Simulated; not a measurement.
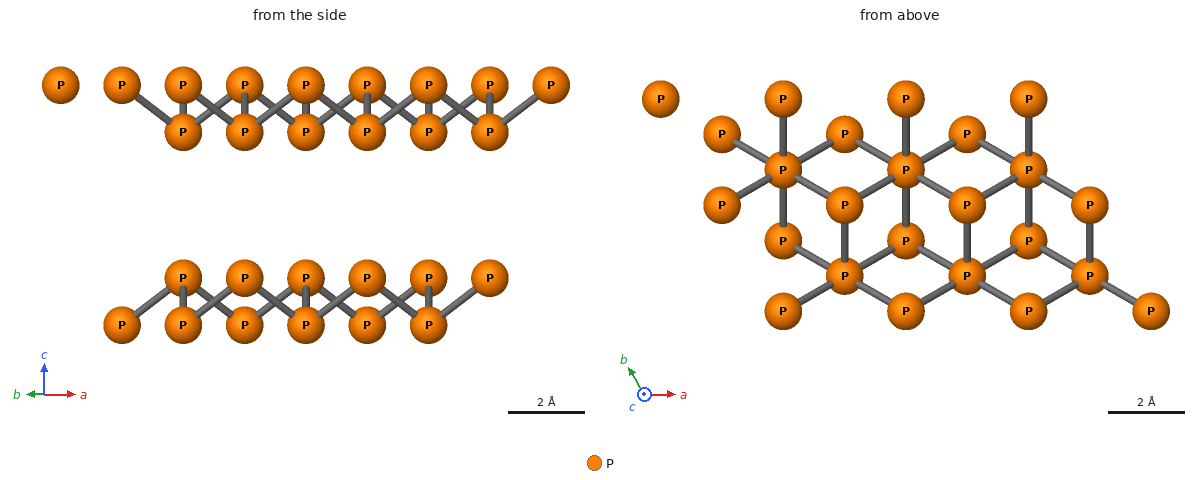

A ball-and-stick picture of a periodic slab, seen from the side and from above. The surface normal points up in side views; the vacuum is left out. 3×2 cells are drawn in the plane, with atoms at the edges repeated.

The cell holds 4 P.

> What is its extent along the surface normal?

About 6 Å from the lowest to the highest atom.

> Name the atomic layers in order from the top face down.

Four planes: P / P / P / P.

> How are the atoms bonded?

P is linked to three P in a trigonal pyramidal arrangement at about 2.3 Å. The contacts within bonding distance build P layers parallel to the surface.

It goes back to a structure type filled with this element by a generator (whether the element takes this form wasn't checked). What is shown is the relaxed result from the program, DFT PBE+D3(BJ), scalar-relativistic, plane waves, PAW.

The PBE+D3(BJ) cell relaxation behind this (4 atoms in its input) took 16 s on one thread of Arm Neoverse V1, with a peak memory of 0.46 GiB. The host was shared, so the time is rough. The program was a development build.
